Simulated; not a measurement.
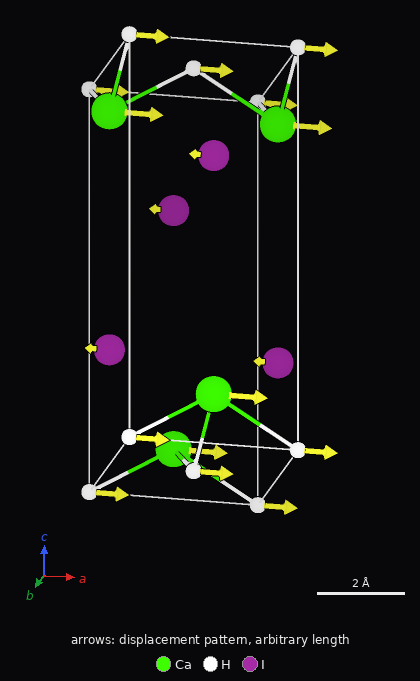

Normal modes of crystalline CaHI (a generated structure), space group P4/nmm (No. 129), at the zone centre. The optical levels lie at 49 (×2), 61, 111 (×2), 141, 166 (×2), 202, 761 (×2), 831, 894 (×2), 958 cm⁻¹. One mode is drawn. Displacements are drawn as yellow arrows; their common scale and sign are arbitrary. The picture is a ball-and-stick view of the cell of the calculation, seen from a free direction. Only the shorter bonds are drawn.

Method: DFT PBE, scalar-relativistic, plane waves, PAW. Settings: plane-wave cutoff 420 eV; k-point mesh 6 × 6 × 4; occupations fixed; no spin polarisation.

Frequencies are those without the non-analytic (LO–TO) term.

> Which of these frequencies is the drawn mode's?

The level at 111 cm⁻¹. This is the E_u mode (doubly degenerate; one member of the set is drawn), optical level 3 of 10, counted from below, infrared-active by symmetry. The Ca and H sublattices move against the I sublattice, along a; the kinetic energy is shared as Ca 74 %, I 25 %, H 1 %. Its infrared intensity is 6.4 (D/Å)²/amu for the set.

Time and hardware: the PBE phonon run behind this took 11 min on one thread of Arm Neoverse V2, with a peak memory of 1.5 GiB. The command was `dft run input.yaml --threads 1 --pin off --max-ram 2560MiB --backend cpu --events-out ev --progress --plain --runs-dir out`. The host was shared, so the time is rough. The program was a development build.
